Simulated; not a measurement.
System: GeS, space group Fm-3m (No. 225) (cell built by us, not taken from a database).

Starting cell:
```yaml
crystal:
  lattice:
    - [0.00000, 2.71730, 2.71730]
    - [2.71730, 0.00000, 2.71730]
    - [2.71730, 2.71730, 0.00000]
  atoms:
    - { symbol: Ge, position: [0.00000, 0.00000, 0.00000] }
    - { symbol: S, position: [0.50000, 0.50000, 0.50000] }
```

Computed with an electronic-structure code: elastic stress-strain coefficients at zero temperature from small strains of the given cell, Voigt order xx yy zz yz xz xy, Cartesian axes of the cell vectors; plane waves with PAW datasets, Γ-centred k mesh. Level: PBE, no spin polarisation.

wave cutoff 420 eV; k mesh 12×12×12; occupations Gaussian; smearing width 0.01 eV; ions relaxed; strain amplitude 0.002.

Predict the Young's modulus as a function of direction in the xy, xz and yz planes.

Over all directions E runs from 88 to 166 GPa, a ratio of 1.89. E is 166 GPa along x, y and z alike, and 88 GPa along the body diagonal x + y + z. The Hill averages are K = 64 GPa and G = 48 GPa, Poisson's ratio 0.20; K/G = 1.32.

Stiffness matrix C (GPa), Voigt order:
```tsv
	xx	yy	zz	yz	xz	xy
xx	167.7	11.6	11.6	0.0	0.0	0.0
yy	11.6	167.7	11.6	0.0	0.0	0.0
zz	11.6	11.6	167.7	0.0	0.0	0.0
yz	0.0	0.0	0.0	34.6	0.0	0.0
xz	0.0	0.0	0.0	0.0	34.6	0.0
xy	0.0	0.0	0.0	0.0	0.0	34.6
```

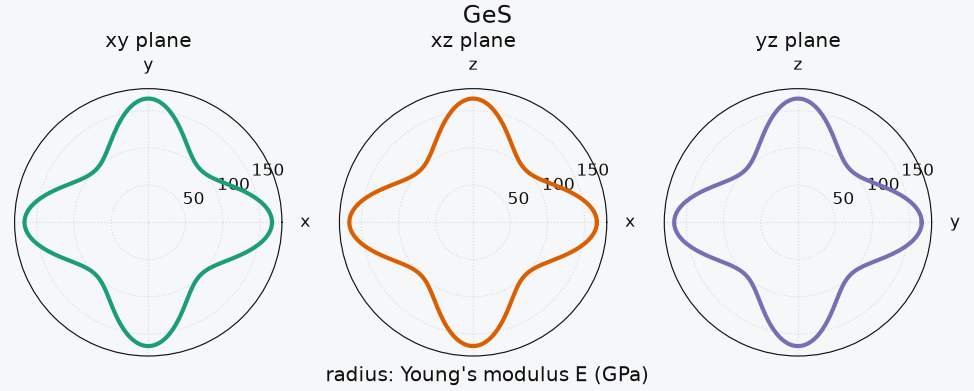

Limits of the calculation: a crossing between the sampled k points may be missed; cell is a saddle point at the zone centre.

The PBE elastic-constant run behind this (2 atoms in its input) needed 16 s of wall time on one thread of AMD EPYC 9R45 (Zen 5), with a peak memory of 0.51 GiB. Command: `dft run input.yaml --threads 1 --pin off --max-ram 2560MiB --backend cpu --events-out ev --progress --plain --runs-dir out`. The host was shared with other jobs. The program was a development build.
